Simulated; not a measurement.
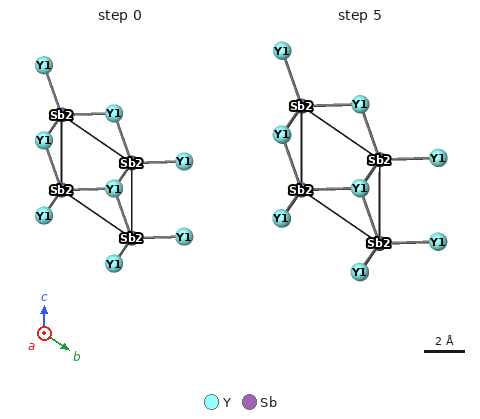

The structure of crystalline YSb (a generated structure, set up in I-4m2) (coarse preliminary run) before (left) and after (right) a relaxation, at one scale.

A ball-and-stick model of the cell of the calculation, seen along the a axis.

Computed with DFT PBE, scalar-relativistic, plane waves, PAW.

The input:
```yaml
crystal:
  lattice:
    - [-2.23881741, 2.23881741, 2.98695957]
    - [2.23881741, -2.23881741, 2.98695957]
    - [2.23881741, 2.23881741, -2.98695957]
  atoms:
    - { symbol: "Y", position: [0.25, 0.75, 0.5] }
    - { symbol: Sb, position: [0.0, 0.0, 0.0] }
basis:
  ecutwfc: 420
kpoints:
  mp_grid: { grid: [6, 6, 6] }
hamiltonian:
  xc: pbe
scf:
  occupations: { method: gaussian, width: 0.1 }
  lower_state_search: "off"
output:
  forces: true
  stress: true
  eigenvalues: true
relax:
  adjacent_minimum: "off"
  f_tol: 0.04
  max_steps: 70
  cell: { stress_tol: 0.4 }
```

Launched with:
```bash
dft run input.yaml --threads 1 --pin off --max-ram 2048MiB --backend cpu --events-out ev --progress --plain --runs-dir out
```

Summarise the run.

After 4 accepted moves (5 points after the start) the energy has fallen by 678 meV per atom. All forces vanish by symmetry, so only the cell relaxes. Pressure: 23.78 GPa at the start and 0.33 GPa at the end. At 1 point the geometry stayed and the basis and grid were re-selected for the new cell (energy shift of 5.6 meV per atom at most each time). The atoms keep their places relative to the cell (all moves are under 0.005 Å). Cell: a = b = c 4.353 → 4.847 Å (+11.4 %), α 118.1° → 117.8°, β 118.1° → 117.8°, γ 93.3° → 93.8°. Volume +38.6 %. Near-neighbour distances that change, for instance: Y1–Sb2 2.691 → 3.001 Å. The space group stays I-4m2 (No. 119). Cost: 22 s on 1 thread of Arm Neoverse V1, with other jobs on the host, peak memory 0.39 GiB.
